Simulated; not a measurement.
Run report: B, geometry relaxation (part 1 of 2)

- system: B (I4₁/amd, 4 atoms in the cell)
- method: DFT PBE, scalar-relativistic, plane waves, PAW, no spin polarisation

The structure was made by a generator, so it may or may not be a known phase.

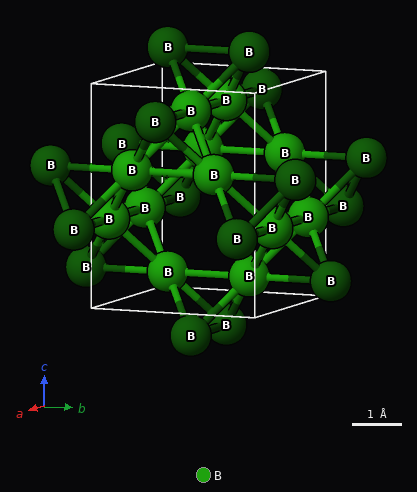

**Figure 1.** The starting structure (ball-and-stick view of the cell 2 times as large as that of the calculation, set on its symmetry axes, seen slightly off an axis; neighbours outside the cell are drawn fainter). Near neighbours in the crystal (not all of them lie inside the picture): B has 6 B at 1.74 to 1.83 Å.

The input:
```yaml
crystal:
  lattice:
    - [-1.8277188727, 1.8277188727, 2.3268412287]
    - [1.8277188727, -1.8277188727, 2.3268412287]
    - [1.8277188727, 1.8277188727, -2.3268412287]
  atoms:
    - { symbol: B, position: [0.375, 0.125, 0.75] }
    - { symbol: B, position: [0.875, 0.625, 0.25] }
    - { symbol: B, position: [0.375, 0.625, 0.75] }
    - { symbol: B, position: [0.375, 0.625, 0.25] }
basis:
  ecutwfc: 420
kpoints:
  mp_grid: { grid: [6, 6, 6] }
hamiltonian:
  xc: pbe
scf:
  occupations: { method: gaussian, width: 0.1 }
  lower_state_search: "off"
output:
  forces: true
  stress: true
  eigenvalues: true
relax:
  adjacent_minimum: "off"
  f_tol: 0.04
  max_steps: 70
  cell: { stress_tol: 0.4 }
```

Machine: 1 thread of Arm Neoverse V1, 24 GiB of memory available, shared host.

Launch command:
```bash
dft run input.yaml --threads 1 --pin off --max-ram 2560MiB --backend cpu --events-out ev --progress --plain --runs-dir out
```

The program's output:
```
Engine: dft, aarch64-unknown-linux-gnu
Pseudopotentials: kind: paw
Pseudopotential: B, paw, valence charge 3, recommended cutoff 420 eV (normal), B.paw
Functional definition: PBE
  parameter kappa = 0.804
  parameter beta = 0.06672455060314922
  exchange = pbe_x(kappa = kappa, mu = beta*pi^2/3)
  correlation = pbe_c(beta = beta)
Crystal: 4 atoms, lattice volume = 31.092 Å³
Basis set: ecut = 420 eV, 603 PW (Γ), exchange–correlation on 48×48×48 points (8 copies of the dense FFT grid, shifted against one another)
Bands: 10, of which v1, the nominal top of the filled ones, is band 6 counted from 1 (5 counted from 0)
Symmetry: 16 space group operations
Space group: I41/amd (ITA 141), of the structure as read, at distance tolerance 3.1e-5 Å
k-points: 30 of 216
Non-local potential: B, projectors of the file, l = 0: 2, l = 1: 2, l = 2: 1
PAW form: soft (Blöchl's): semilocal exchange-correlation on the pseudo side does not see the compensation charge
PAW one-centre angular grid: B, 110 points (default); XC on 64 Gauss nodes
Initial density: superposition of atomic densities (neutral atoms: chi_scale 0, normalization atom), corrected by the library's trained network
Initial wavefunctions: pseudopotential atomic-orbital guess
Functional: x = pbe(κ = 0.804, μ = 0.2195149727645171), c = pbe(β = 0.06672455060314922)
SCF iter   1: F=—  HF=-620.779489 eV  |F-HF|=—  |Δ(HF+E_count)|=         —  Δρ=1.05e-2  dr2=3.36e-2  ethr=1.77e-3  ⟨swp⟩=5.3  Hψ=1827  notcnv=0
preconditioner: auto → none  [metal: Δε(μ)=0.057 eV  Ē_g=11.207 eV  σ=0.100 eV  W_gap=0.31  n_scr=8 (ndim 8)  ℏωp=23.1 eV  f_vac=0.000  D(μ)=1.00/eV (n_scr^D=8)  sad-step TF]
SCF iter   2: F=—  HF=-620.770215 eV  |F-HF|=—  |Δ(HF+E_count)|=   9.27e-3  Δρ=6.03e-3  dr2=1.18e-2  ethr=2.80e-4  ⟨swp⟩=1.0  Hψ=540  notcnv=0
SCF iter   3: F=—  HF=-620.765054 eV  |F-HF|=—  |Δ(HF+E_count)|=   5.16e-3  Δρ=2.43e-4  dr2=1.10e-5  ethr=9.83e-5  ⟨swp⟩=2.2  Hψ=469  notcnv=0
SCF iter   4: F=—  HF=-620.765072 eV  |F-HF|=—  |Δ(HF+E_count)|=   1.81e-5  Δρ=1.26e-5  dr2=2.65e-8  ethr=9.13e-8  ⟨swp⟩=2.3  Hψ=437  notcnv=0
iter 5 did not close the SCF: its close was put off for the readings that it lacked (scf_convergence_deferred on its scf_iter line)
SCF iter   5: F=-620.765072 eV  HF=-620.765072 eV  |F-HF|=1.86e-10  |Δ(HF+E_count)|=   9.90e-9  Δρ=1.66e-6  dr2=5.42e-10  ethr=2.21e-10  ⟨swp⟩=2.4  Hψ=464  notcnv=0
SCF iter   6: F=-620.765072 eV  HF=-620.765072 eV  |F-HF|=5.34e-12  |Δ(HF+E_count)|=  8.56e-11  Δρ=2.00e-7  dr2=4.40e-12  ethr=4.51e-12  ⟨swp⟩=2.0  Hψ=1142  notcnv=0
SCF 1 converged in 6 iterations: F = -620.765072 eV  dr2 = 4.40e-12
  greatest PAW one-centre occupation: 0.527 electrons in one spin orbital (limit 2), on the B atom at site 2 (counted from 0), in its partial waves of l = 0
relax step   1: F+E_penalty+E_count = -620.76507174 eV  Δ(F+E_penalty+E_count) = +0.000e0 eV  max|allowed force component| = 2.778e-30 eV/Å  Δτ_max = 0.0000 Å  P = +0.415 GPa  Ω = 31.092 Å³  (6 SCF iters, dr2 threshold 1.00e-7 eV, accepted)
Crystal: 4 atoms, lattice volume = 31.130 Å³
Initial density: handed on by an earlier stage of this run
Initial wavefunctions: those handed on with the density
iter 1 solved again at ethr=1.17e-6 eV; its pass at ethr=3.10e-3 eV (dr2=1.40e-4 eV) is discarded
SCF iter   1: F=—  HF=-620.768000 eV  |F-HF|=—  |Δ(HF+E_count)|=         —  Δρ=8.30e-4  dr2=1.42e-4  ethr=1.17e-6  ⟨swp⟩=2.3  Hψ=2431  notcnv=0
preconditioner: auto → none  [metal: Δε(μ)=0.090 eV  Ē_g=11.215 eV  σ=0.100 eV  W_gap=0.40  n_scr=8 (ndim 8)  ℏωp=23.1 eV  f_vac=0.000  D(μ)=0.80/eV (n_scr^D=0)]
SCF iter   2: F=—  HF=-620.767981 eV  |F-HF|=—  |Δ(HF+E_count)|=   1.91e-5  Δρ=3.57e-4  dr2=2.30e-5  ethr=1.17e-6  ⟨swp⟩=1.0  Hψ=300  notcnv=0
SCF iter   3: F=-620.767977 eV  HF=-620.767977 eV  |F-HF|=1.45e-8  |Δ(HF+E_count)|=   4.54e-6  Δρ=3.12e-5  dr2=1.52e-7  ethr=3.33e-9  ⟨swp⟩=4.3  Hψ=1525  notcnv=0
SCF 2 converged in 3 iterations: F = -620.767977 eV  dr2 = 1.52e-7
  greatest PAW one-centre occupation: 0.527 electrons in one spin orbital (limit 2), on the B atom at site 3 (counted from 0), in its partial waves of l = 0
relax step   2: F+E_penalty+E_count = -620.76797660 eV  Δ(F+E_penalty+E_count) = -2.905e-3 eV  max|allowed force component| = 2.404e-30 eV/Å  Δτ_max = 0.0000 Å  P = +0.223 GPa  Ω = 31.130 Å³  energy of the carried Pulay correction = -1.174e-4 eV  (3 SCF iters, dr2 threshold 4.00e-7 eV, accepted)
Crystal: 4 atoms, lattice volume = 30.478 Å³
Basis set: ecut = 420 eV, 593 PW (Γ), exchange–correlation on 48×48×48 points (8 copies of the dense FFT grid, shifted against one another)
iter 1 solved again at ethr=1.48e-4 eV; its pass at ethr=3.10e-3 eV (dr2=1.77e-2 eV) is discarded
SCF iter   1: F=—  HF=-620.777940 eV  |F-HF|=—  |Δ(HF+E_count)|=         —  Δρ=9.91e-3  dr2=1.86e-2  ethr=1.48e-4  ⟨swp⟩=1.3  Hψ=2526  notcnv=0
preconditioner: auto → none  [insulator: Δε(μ)=0.106 eV  Ē_g=11.403 eV  σ=0.100 eV  W_gap=0.55  n_scr=8 (ndim 8)  ℏωp=23.3 eV  f_vac=0.000  D(μ)=0.87/eV (n_scr^D=8)  ε∞_Penn≈5.2]
SCF iter   2: F=—  HF=-620.773493 eV  |F-HF|=—  |Δ(HF+E_count)|=   4.45e-3  Δρ=4.20e-3  dr2=3.05e-3  ethr=1.48e-4  ⟨swp⟩=1.0  Hψ=300  notcnv=0
SCF iter   3: F=—  HF=-620.772740 eV  |F-HF|=—  |Δ(HF+E_count)|=   7.53e-4  Δρ=2.68e-4  dr2=1.30e-5  ethr=2.54e-5  ⟨swp⟩=1.0  Hψ=301  notcnv=0
SCF iter   4: F=—  HF=-620.772752 eV  |F-HF|=—  |Δ(HF+E_count)|=   1.16e-5  Δρ=7.08e-5  dr2=6.50e-7  ethr=3.33e-9  ⟨swp⟩=7.4  Hψ=1982  notcnv=0
SCF iter   5: F=-620.772752 eV  HF=-620.772752 eV  |F-HF|=9.64e-10  |Δ(HF+E_count)|=   3.41e-7  Δρ=3.59e-6  dr2=1.79e-9  ethr=3.33e-9  ⟨swp⟩=4.9  Hψ=1351  notcnv=0
SCF 3 converged in 5 iterations: F = -620.772752 eV  dr2 = 1.79e-9
  greatest PAW one-centre occupation: 0.531 electrons in one spin orbital (limit 2), on the B atom at site 3 (counted from 0), in its partial waves of l = 0
relax step   3: F+E_penalty+E_count = -620.77275241 eV  Δ(F+E_penalty+E_count) = -4.776e-3 eV  max|allowed force component| = 2.958e-30 eV/Å  Δτ_max = 0.0000 Å  P = +4.439 GPa  Ω = 30.478 Å³  energy of the carried Pulay correction = +1.005e-3 eV  (5 SCF iters, dr2 threshold 4.00e-7 eV, accepted)
Crystal: 4 atoms, lattice volume = 31.449 Å³
Basis set: ecut = 420 eV, 609 PW (Γ), exchange–correlation on 48×48×48 points (8 copies of the dense FFT grid, shifted against one another)
iter 1 solved again at ethr=7.04e-5 eV; its pass at ethr=3.10e-3 eV (dr2=8.44e-3 eV) is discarded
SCF iter   1: F=—  HF=-620.780502 eV  |F-HF|=—  |Δ(HF+E_count)|=         —  Δρ=3.97e-3  dr2=8.28e-3  ethr=7.04e-5  ⟨swp⟩=1.0  Hψ=2191  notcnv=0
preconditioner: auto → none  [insulator: Δε(μ)=0.111 eV  Ē_g=11.148 eV  σ=0.100 eV  W_gap=0.57  n_scr=8 (ndim 8)  ℏωp=22.9 eV  f_vac=0.000  D(μ)=0.83/eV (n_scr^D=8)  ε∞_Penn≈5.2]
SCF iter   2: F=—  HF=-620.777361 eV  |F-HF|=—  |Δ(HF+E_count)|=   3.14e-3  Δρ=1.20e-3  dr2=7.21e-4  ethr=6.90e-5  ⟨swp⟩=2.0  Hψ=479  notcnv=0
SCF iter   3: F=—  HF=-620.777151 eV  |F-HF|=—  |Δ(HF+E_count)|=   2.10e-4  Δρ=2.03e-4  dr2=7.02e-6  ethr=6.01e-6  ⟨swp⟩=2.4  Hψ=474  notcnv=0
SCF iter   4: F=—  HF=-620.777167 eV  |F-HF|=—  |Δ(HF+E_count)|=   1.62e-5  Δρ=8.01e-6  dr2=2.79e-8  ethr=3.33e-9  ⟨swp⟩=6.8  Hψ=1831  notcnv=0
SCF iter   5: F=-620.777167 eV  HF=-620.777167 eV  |F-HF|=7.11e-10  |Δ(HF+E_count)|=   1.37e-8  Δρ=1.07e-6  dr2=2.11e-10  ethr=2.33e-10  ⟨swp⟩=1.6  Hψ=928  notcnv=0
SCF 4 converged in 5 iterations: F = -620.777167 eV  dr2 = 2.11e-10
  greatest PAW one-centre occupation: 0.525 electrons in one spin orbital (limit 2), on the B atom at site 2 (counted from 0), in its partial waves of l = 0
relax step   4: F+E_penalty+E_count = -620.77716710 eV  Δ(F+E_penalty+E_count) = -4.415e-3 eV  max|allowed force component| = 1.279e-30 eV/Å  Δτ_max = 0.0000 Å  P = -2.049 GPa  Ω = 31.449 Å³  energy of the carried Pulay correction = -1.152e-3 eV  (5 SCF iters, dr2 threshold 4.00e-7 eV, accepted)
Crystal: 4 atoms, lattice volume = 31.127 Å³
Basis set: ecut = 420 eV, 601 PW (Γ), exchange–correlation on 48×48×48 points (8 copies of the dense FFT grid, shifted against one another)
iter 1 solved again at ethr=1.23e-5 eV; its pass at ethr=3.10e-3 eV (dr2=1.47e-3 eV) is discarded
SCF iter   1: F=—  HF=-620.780455 eV  |F-HF|=—  |Δ(HF+E_count)|=         —  Δρ=2.33e-3  dr2=1.53e-3  ethr=1.23e-5  ⟨swp⟩=2.5  Hψ=2368  notcnv=0
preconditioner: auto → none  [metal: Δε(μ)=0.041 eV  Ē_g=11.232 eV  σ=0.100 eV  W_gap=0.23  n_scr=8 (ndim 8)  ℏωp=23.1 eV  f_vac=0.000  D(μ)=0.80/eV (n_scr^D=0)]
SCF iter   2: F=—  HF=-620.779978 eV  |F-HF|=—  |Δ(HF+E_count)|=   4.77e-4  Δρ=9.35e-4  dr2=2.00e-4  ethr=1.23e-5  ⟨swp⟩=2.0  Hψ=475  notcnv=0
SCF iter   3: F=—  HF=-620.779936 eV  |F-HF|=—  |Δ(HF+E_count)|=   4.20e-5  Δρ=9.68e-5  dr2=1.40e-6  ethr=1.67e-6  ⟨swp⟩=2.0  Hψ=480  notcnv=0
SCF iter   4: F=-620.779936 eV  HF=-620.779936 eV  |F-HF|=1.46e-8  |Δ(HF+E_count)|=   2.89e-7  Δρ=9.36e-6  dr2=1.31e-8  ethr=3.33e-9  ⟨swp⟩=6.0  Hψ=1738  notcnv=0
SCF 5 converged in 4 iterations: F = -620.779936 eV  dr2 = 1.31e-8
  greatest PAW one-centre occupation: 0.527 electrons in one spin orbital (limit 2), on the B atom at site 0 (counted from 0), in its partial waves of l = 0
relax step   5: F+E_penalty+E_count = -620.77993586 eV  Δ(F+E_penalty+E_count) = -2.769e-3 eV  max|allowed force component| = 3.963e-30 eV/Å  Δτ_max = 0.0000 Å  P = +0.089 GPa  Ω = 31.127 Å³  energy of the carried Pulay correction = -3.745e-4 eV  (4 SCF iters, dr2 threshold 4.00e-7 eV, accepted)
Crystal: 4 atoms, lattice volume = 31.135 Å³
iter 1 solved again at ethr=4.99e-6 eV; its pass at ethr=3.10e-3 eV (dr2=5.99e-4 eV) is discarded
SCF iter   1: F=—  HF=-620.780113 eV  |F-HF|=—  |Δ(HF+E_count)|=         —  Δρ=1.94e-3  dr2=6.64e-4  ethr=4.99e-6  ⟨swp⟩=2.1  Hψ=2395  notcnv=0
preconditioner: auto → none  [insulator: Δε(μ)=0.119 eV  Ē_g=11.231 eV  σ=0.100 eV  W_gap=0.60  n_scr=8 (ndim 8)  ℏωp=23.1 eV  f_vac=0.000  D(μ)=0.85/eV (n_scr^D=8)  ε∞_Penn≈5.2]
SCF iter   2: F=—  HF=-620.779964 eV  |F-HF|=—  |Δ(HF+E_count)|=   1.48e-4  Δρ=8.33e-4  dr2=1.20e-4  ethr=4.99e-6  ⟨swp⟩=1.0  Hψ=300  notcnv=0
SCF iter   3: F=—  HF=-620.779948 eV  |F-HF|=—  |Δ(HF+E_count)|=   1.58e-5  Δρ=2.71e-5  dr2=6.53e-8  ethr=3.33e-9  ⟨swp⟩=5.4  Hψ=1839  notcnv=0
SCF iter   4: F=-620.779949 eV  HF=-620.779949 eV  |F-HF|=5.00e-10  |Δ(HF+E_count)|=   7.25e-8  Δρ=2.43e-6  dr2=6.76e-10  ethr=5.44e-10  ⟨swp⟩=1.6  Hψ=938  notcnv=0
SCF 6 converged in 4 iterations: F = -620.779949 eV  dr2 = 6.76e-10
relax step   6: F+E_penalty+E_count = -620.77994857 eV  Δ(F+E_penalty+E_count) = -1.271e-5 eV  max|allowed force component| = 2.268e-30 eV/Å  Δτ_max = 0.0000 Å  P = -0.058 GPa  Ω = 31.135 Å³  energy of the carried Pulay correction = -4.661e-4 eV  (4 SCF iters, dr2 threshold 4.00e-7 eV, accepted)
Crystal: 4 atoms, lattice volume = 31.132 Å³
iter 1 solved again at ethr=7.14e-7 eV; its pass at ethr=3.10e-3 eV (dr2=8.57e-5 eV) is discarded
SCF iter   1: F=—  HF=-620.780432 eV  |F-HF|=—  |Δ(HF+E_count)|=         —  Δρ=7.25e-4  dr2=9.36e-5  ethr=7.14e-7  ⟨swp⟩=2.3  Hψ=2311  notcnv=0
preconditioner: auto → none  [metal: Δε(μ)=0.092 eV  Ē_g=11.231 eV  σ=0.100 eV  W_gap=0.48  n_scr=8 (ndim 8)  ℏωp=23.1 eV  f_vac=0.000  D(μ)=0.75/eV (n_scr^D=0)]
SCF iter   2: F=—  HF=-620.780423 eV  |F-HF|=—  |Δ(HF+E_count)|=   9.06e-6  Δρ=3.14e-4  dr2=1.72e-5  ethr=7.14e-7  ⟨swp⟩=1.0  Hψ=300  notcnv=0
SCF iter   3: F=-620.780418 eV  HF=-620.780418 eV  |F-HF|=7.78e-9  |Δ(HF+E_count)|=   4.44e-6  Δρ=9.53e-6  dr2=8.12e-9  ethr=3.33e-9  ⟨swp⟩=4.4  Hψ=1528  notcnv=0
SCF 7 converged in 3 iterations: F = -620.780418 eV  dr2 = 8.12e-9
relax step   7: F+E_penalty+E_count = -620.78041817 eV  Δ(F+E_penalty+E_count) = -4.696e-4 eV  max|allowed force component| = 2.058e-30 eV/Å  Δτ_max = 0.0000 Å  P = -0.002 GPa  Ω = 31.132 Å³  energy of the carried Pulay correction = -4.337e-4 eV  (3 SCF iters, dr2 threshold 4.00e-7 eV, accepted)
Initial wavefunctions: pseudopotential atomic-orbital guess (no wavefunctions were taken with the density)
iter 1 solved again at ethr=8.64e-8 eV; its pass at ethr=3.10e-3 eV (dr2=1.04e-5 eV) is discarded
SCF iter   1: F=—  HF=-620.782534 eV  |F-HF|=—  |Δ(HF+E_count)|=         —  Δρ=2.45e-4  dr2=1.97e-6  ethr=8.64e-8  ⟨swp⟩=3.2  Hψ=2766  notcnv=0
preconditioner: auto → none  [metal: Δε(μ)=0.092 eV  Ē_g=11.231 eV  σ=0.100 eV  W_gap=0.48  n_scr=8 (ndim 8)  ℏωp=23.1 eV  f_vac=0.000  D(μ)=0.76/eV (n_scr^D=0)]
SCF iter   2: F=—  HF=-620.782556 eV  |F-HF|=—  |Δ(HF+E_count)|=   2.21e-5  Δρ=1.26e-4  dr2=5.24e-7  ethr=1.64e-8  ⟨swp⟩=2.0  Hψ=479  notcnv=0
SCF iter   3: F=-620.782560 eV  HF=-620.782560 eV  |F-HF|=3.23e-10  |Δ(HF+E_count)|=   3.78e-6  Δρ=1.28e-6  dr2=1.26e-10  ethr=2.13e-11  ⟨swp⟩=4.1  Hψ=1520  notcnv=0
SCF 8 converged in 3 iterations: F = -620.782560 eV  dr2 = 1.26e-10
  greatest PAW one-centre occupation: 0.527 electrons in one spin orbital (limit 2), on the B atom at site 1 (counted from 0), in its partial waves of l = 0
relax step   8: F+E_penalty+E_count = -620.78256002 eV  Δ(F+E_penalty+E_count) = -2.142e-3 eV  max|allowed force component| = 3.205e-30 eV/Å  Δτ_max = 0.0000 Å  P = +0.069 GPa  Ω = 31.132 Å³  stress off target by 8.67e-2 GPa  SCF on the basis re-selected at this cell (its energy is not comparable with the rows above)  (3 SCF iters)
```

The PBE cell relaxation behind this (4 atoms in its input) needed 6.6 s of wall time on one thread of Arm Neoverse V1. The machine was shared, and the program was a development build.
